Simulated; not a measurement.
Band-structure calculation, with input and output: Al₃GaN₄ (part 1 of 2)

- system: Al₃GaN₄ (I-42m, 8 atoms in the cell)
- method: DFT, r2SCAN, plane waves, PAW, no spin polarisation

The structure was built on a prototype by a generator; it need not be a known phase. The geometry comes from this level: r2SCAN.

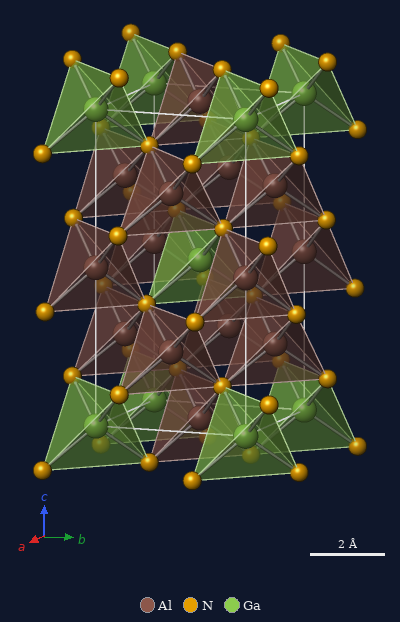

**Figure 1.** The input geometry (polyhedral view of the cell 2 times as large as that of the calculation, set on its symmetry axes, seen slightly off an axis; polyhedra are completed across the faces of the cell). An atom can appear more than once, as a periodic image.

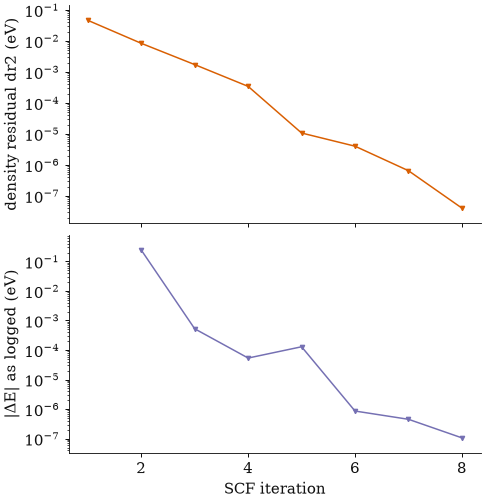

**Figure 2.** Convergence of the self-consistent field: density residual dr2 and size of the energy change against the SCF iteration. The residual falls at every step.

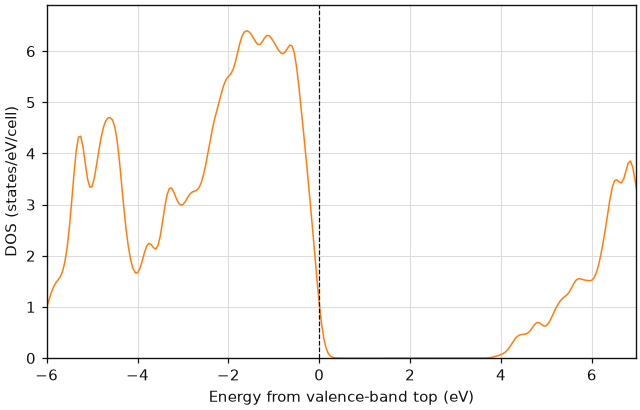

**Figure 3.** Density of states (the curve is built from the levels of the k mesh with Gaussians 0.3 eV wide, which also blur the band edges), with energies from the valence-band top. There is a gap of 3.98 eV on the k-point mesh. Small ripples come from the finite k-point mesh.

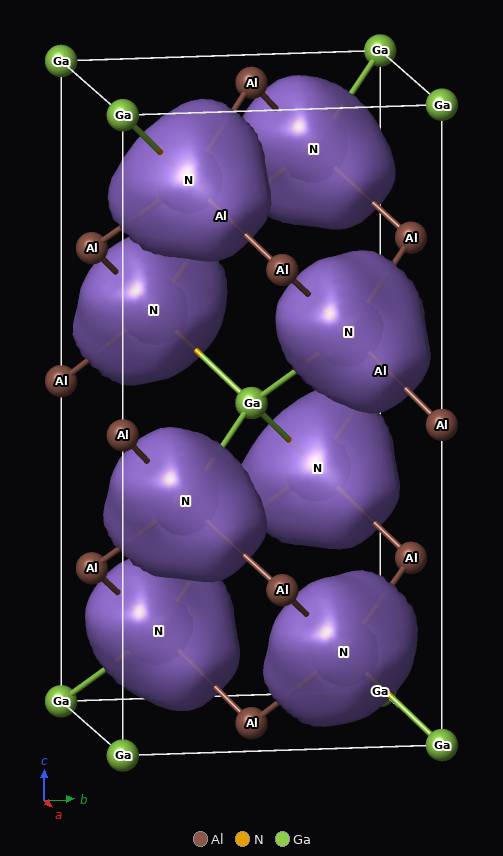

**Figure 4.** Isosurface of the ELF at 0.7 (purple), seen slightly off an axis. Only the valence region is drawn (cores and ρ < 0.01 e/Å³ removed). Sticks mark near contacts. The outline is the cell set on symmetry axes. Values along the shortest contacts: Al–N (1.89 Å): the ELF peaks at about 0.90 between the atoms, which marks a shared but strongly polarised pair. Ga–N (1.95 Å): the ELF is about 0.45 at the midpoint. Core electrons are frozen (PAW), so the fields are smoothed inside the atomic spheres.

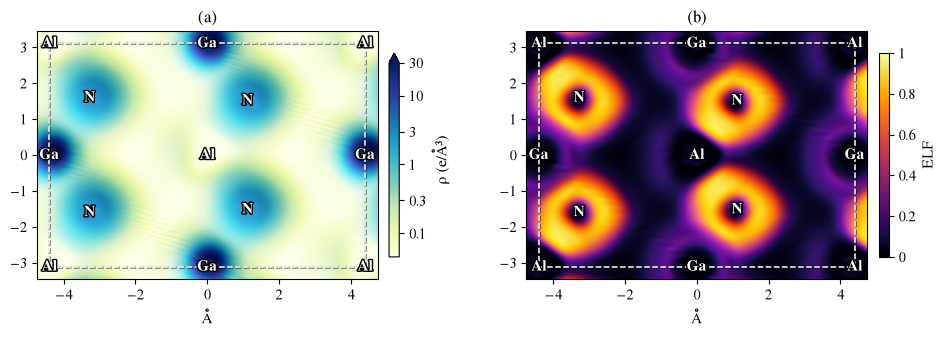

**Figure 5.** (a) valence pseudo-density; (b) ELF on the (11̄0) plane of the conventional cell. Atoms in the plane: Al, N and Ga. Al–N (1.89 Å): the density is about 0.7 e/Å³ at the midpoint; the ELF peaks at about 0.90 between the atoms (a polar covalent bond). Ga–N (1.95 Å): the density is about 0.73 e/Å³ at the midpoint; the ELF is about 0.45 at the midpoint. Away from the nuclei the density in this plane falls to 0.05 e/Å³ at its lowest.

The input that produced these results follows, with the program's output.

## Input
```yaml
crystal:
  lattice:
    - [-2.2008446411, 2.2008446411, 4.3998021885]
    - [2.2008446411, -2.2008446411, 4.3998021885]
    - [2.2008446411, 2.2008446411, -4.3998021885]
  atoms:
    - { symbol: Al, position: [0.75, 0.25, 0.5] }
    - { symbol: "N", position: [0.1286605826, 0.6157752718, 0.0] }
    - { symbol: Al, position: [0.5, 0.5, 0.0] }
    - { symbol: "N", position: [0.8713394174, 0.8713394174, 0.4871146893] }
    - { symbol: Al, position: [0.25, 0.75, 0.5] }
    - { symbol: "N", position: [0.6157752718, 0.1286605826, 0.0] }
    - { symbol: Ga, position: [0.0, 0.0, 0.0] }
    - { symbol: "N", position: [0.3842247282, 0.3842247282, 0.5128853107] }
kpoints:
  mp_grid: { grid: [8, 8, 8] }
  band_path:
    path:
      - [0.0, 0.0, 0.0]
      - [0.0, 0.0, 0.5]
      - [0.25, 0.25, 0.25]
      - [0.0, 0.5, 0.0]
      - [0.5, 0.5, -0.5]
      - [0.3125536245, 0.6874463755, -0.3125536245]
      - [-0.3125536245, 0.3125536245, 0.3125536245]
      - [-0.125107249, 0.125107249, 0.5]
      - [0.5, 0.5, -0.125107249]
    npoints: 1
hamiltonian:
  xc: r2scan
scf:
  occupations: { method: fixed }
  n_extra_bands: 6
output:
  forces: true
  stress: true
  eigenvalues: true
  write_density: true
  write_potential: true
  elf: true
  volumetric_format: npy
```

Launch command:
```bash
dft run input.yaml --threads 4 --pin off --max-ram 6451MiB --backend cpu --events-out ev --progress --plain --runs-dir out
```

## What the program printed
```
scf.n_extra_bands = 6 over 21 filled bands (N_el = 42.0): the run solves 27 bands
Engine: dft, aarch64-unknown-linux-gnu
Pseudopotentials: kind: paw
Pseudopotential: Al, paw, valence charge 3, recommended cutoff 500 eV (meta_gga), Al.paw
Pseudopotential: N, paw, valence charge 5, recommended cutoff 500 eV (meta_gga), N.paw
Pseudopotential: Ga, paw, valence charge 13, recommended cutoff 500 eV (meta_gga), Ga.paw
Functional definition: r2SCAN
  parameter k0 = 0.174
  parameter k1 = 0.065
  parameter a1 = 4.9479
  exchange = r2scan_x(k0 = k0, k1 = k1, a1 = a1)
  correlation = r2scan_c
Crystal: 8 atoms, lattice volume = 85.246 Å³
Basis set: ecut = 500 eV, 2109 PW (Γ), exchange–correlation on 160×160×160 points (64 copies of the dense FFT grid, shifted against one another)
Bands: 27, of which v1, the nominal top of the filled ones, is band 21 counted from 1 (20 counted from 0)
Symmetry: 8 space group operations
Space group: I-42m (ITA 121), of the structure as read, at distance tolerance 4.4e-5 Å
k-points: 59 of 512 (time reversal used)
Non-local potential: Al, projectors of the file, l = 0: 2, l = 1: 2, l = 2: 1
Non-local potential: N, projectors of the file, l = 0: 2, l = 1: 2, l = 2: 1
Non-local potential: Ga, projectors of the file, l = 0: 2, l = 1: 2, l = 2: 3, l = 3: 1
PAW form: soft (Blöchl's): semilocal exchange-correlation on the pseudo side does not see the compensation charge
PAW frozen core: Al, regenerated for the run's functional (the file was generated under x = pbe(κ = 0.804, μ = 0.2195149727645171), c = pbe(β = 0.06672455060314922))
PAW frozen core: N, regenerated for the run's functional (the file was generated under x = pbe(κ = 0.804, μ = 0.2195149727645171), c = pbe(β = 0.06672455060314922))
PAW frozen core: Ga, regenerated for the run's functional (the file was generated under x = pbe(κ = 0.804, μ = 0.2195149727645171), c = pbe(β = 0.06672455060314922))
PAW one-centre angular grid: Al, 302 points (default); XC on 160 Gauss nodes
PAW one-centre angular grid: N, 302 points (default); XC on 160 Gauss nodes
PAW one-centre angular grid: Ga, 590 points (default); XC on 160 Gauss nodes
Initial density: superposition of atomic densities (neutral atoms: chi_scale 0, normalization atom), corrected by the library's trained network
Initial wavefunctions: pseudopotential atomic-orbital guess
Functional: x = r2scan, c = r2scan; τ floored in thin density (d = 2e-4 eV/Å³)
SCF iter   1: F=—  HF=-6961.450390 eV  |F-HF|=—  |Δ(HF+E_count)|=         —  Δρ=8.34e-3  dr2=4.61e-2  dr2_τ=5.61e-1  ethr=1.77e-3  ⟨swp⟩=4.7  Hψ=6708  notcnv=0  defer=197
preconditioner: auto → none  [insulator: Δε(μ)=4.005 eV  Ē_g=15.109 eV  n_scr=14 (ndim 8)  ℏωp=26.1 eV  f_vac=0.000  ε∞_Penn≈4.0]
SCF iter   2: F=—  HF=-6961.693390 eV  |F-HF|=—  |Δ(HF+E_count)|=   2.43e-1  Δρ=4.43e-3  dr2=8.35e-3  dr2_τ=5.26e-4  ethr=1.10e-4  ⟨swp⟩=3.0  Hψ=3574  notcnv=0  defer=234
SCF iter   3: F=—  HF=-6961.692866 eV  |F-HF|=—  |Δ(HF+E_count)|=   5.24e-4  Δρ=2.29e-3  dr2=1.72e-3  dr2_τ=8.60e-5  ethr=1.99e-5  ⟨swp⟩=2.0  Hψ=2629  notcnv=0  defer=234
SCF iter   4: F=—  HF=-6961.692812 eV  |F-HF|=—  |Δ(HF+E_count)|=   5.35e-5  Δρ=5.82e-4  dr2=3.41e-4  dr2_τ=7.30e-5  ethr=4.09e-6  ⟨swp⟩=2.0  Hψ=2785  notcnv=0  defer=234
SCF iter   5: F=—  HF=-6961.692683 eV  |F-HF|=—  |Δ(HF+E_count)|=   1.29e-4  Δρ=1.16e-4  dr2=1.07e-5  dr2_τ=6.64e-7  ethr=8.13e-7  ⟨swp⟩=2.0  Hψ=2792  notcnv=0  defer=233
SCF iter   6: F=—  HF=-6961.692684 eV  |F-HF|=—  |Δ(HF+E_count)|=   8.59e-7  Δρ=6.57e-5  dr2=4.02e-6  dr2_τ=2.18e-7  ethr=2.56e-8  ⟨swp⟩=2.0  Hψ=2734  notcnv=0  defer=119
SCF iter   7: F=—  HF=-6961.692683 eV  |F-HF|=—  |Δ(HF+E_count)|=   4.51e-7  Δρ=2.64e-5  dr2=6.51e-7  dr2_τ=7.64e-9  ethr=9.57e-9  ⟨swp⟩=2.1  Hψ=2401  notcnv=0  defer=119
SCF iter   8: F=-6961.692683 eV  HF=-6961.692683 eV  |F-HF|=2.28e-8  |Δ(HF+E_count)|=   1.06e-7  Δρ=6.55e-6  dr2=4.05e-8  dr2_τ=6.74e-10  ethr=2.38e-10  ⟨swp⟩=15.3  Hψ=12486  notcnv=0
SCF 1 converged in 8 iterations: F = -6961.692683 eV  dr2 = 4.05e-8
  greatest PAW one-centre occupation: 0.995 electrons in one spin orbital (limit 2), on the Ga atom at site 6 (counted from 0), in its partial waves of l = 2
NSCF: frozen V_eff on 9 k-points
SCF converged after 8 iterations
Free energy (F): -6961.692683 eV
Harris-Foulkes:  -6961.692683 eV  (|F-HF|=2.28e-8)
Internal energy: -6961.692683 eV  (E = F + TS)
E sigma→0 (E₀):  -6961.692683 eV
Fermi energy:    7.415693 eV
--- Per-component energies (eV) ---
  E_band       = 5.509677
  E_kinetic    = 728.503261
  E_local      = -3060.402652  (includes V_loc(G=0)·N_el)
  E_nonlocal   = 639.354067
  E_hartree    = 1347.421934
  E_xc         = -418.256082
  E_vxc        = -500.985909  (∫ρ·V_xc dr)
  E_paw        = -3944.674452  (= ΣΔE_a)
  E_vpaw       = -522.828682  (= ΣTr[D̂ρ^β])
  E_aug_tail   = 0.000036  (compensation charges beyond the density's cutoff)
  E_vtau       = 27.031738  (kinetic-family band-sum trace: ∫τ·v_τ [+ j·A + Jᵃ·Aᵃ] dr)
  E_ewald      = -2252.687142
  E_core_change = -0.951652  (= ΣΔE_core)
  E_smearing   = -0.000000  (= −TS)
  E_closure    = 0.000000  (closes the sum)
  Σ components = -6961.692683   (vs F -6961.692683, Δ=0.00e0)
--- Forces (eV/Å), atoms counted from 1 ---
  atom   1  Al    -0.00000000     0.00000000     0.00000000
  atom   2  N     -0.00042802     0.00042802    -0.00022629
  atom   3  Al    -0.00000000     0.00000000     0.00000000
  atom   4  N     -0.00042802    -0.00042802     0.00022629
  atom   5  Al    -0.00000000    -0.00000000    -0.00000000
  atom   6  N      0.00042802    -0.00042802    -0.00022629
  atom   7  Ga    -0.00000000     0.00000000     0.00000000
  atom   8  N      0.00042802     0.00042802     0.00022629
  max |Σ_I F_I| component: 1.26e-17 eV/Å
--- Stress (GPa, compression-positive) ---
        0.000108      -0.000000       0.000000
       -0.000000       0.000108      -0.000000
        0.000000      -0.000000      -0.000527
  P = ⅓ Tr σ = -0.0001 GPa (-0.001 kbar)
--- Band table (eV; the first three rows and the last of 59) ---
```

The r2SCAN single point behind this (8 atoms in its input) needed 10 s of wall time on 4 threads of Arm Neoverse V2, with a peak memory of 0.64 GiB. The host was shared, so the time is rough. The program was a development build.
